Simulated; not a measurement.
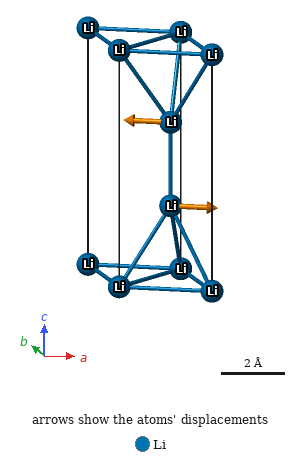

The lowest optical mode of solid Li (a generated structure), space group P-6m2 (No. 187), at the zone centre. Displacements are drawn as orange arrows; their common scale and sign are arbitrary. A ball-and-stick model of the cell of the calculation, seen slightly off an axis.

Theory: DFT PBE, scalar-relativistic, plane waves, PAW. Settings: plane-wave cutoff 420 eV; k-point mesh 18 × 18 × 6; occupations fermi dirac; smearing width 0.15 eV; no spin polarisation.

The frequencies depend somewhat on the k-mesh and the smearing.

Q: Is this crystal at a minimum with respect to the drawn distortion?

A: No. This is the E″ mode (doubly degenerate; one member of the set is drawn) at 2.06i THz, the lowest optical level, Raman-active by symmetry. The Li (1a) atoms stay at rest; atoms of one kind move against one another, with no net shift of their sublattice. The frequency is imaginary, so the structure is unstable against this distortion. Freezing in the drawn pattern lowers the space group from P-6m2 to C2 (No. 5).

Timing: the PBE phonon run behind this took 5.1 min on one thread of Arm Neoverse V2, with a peak memory of 1.3 GiB. Command: `dft run input.yaml --threads 1 --pin off --max-ram 3072MiB --backend cpu --events-out ev --progress --plain --runs-dir out`. The host was shared with other jobs. The program was a development build.
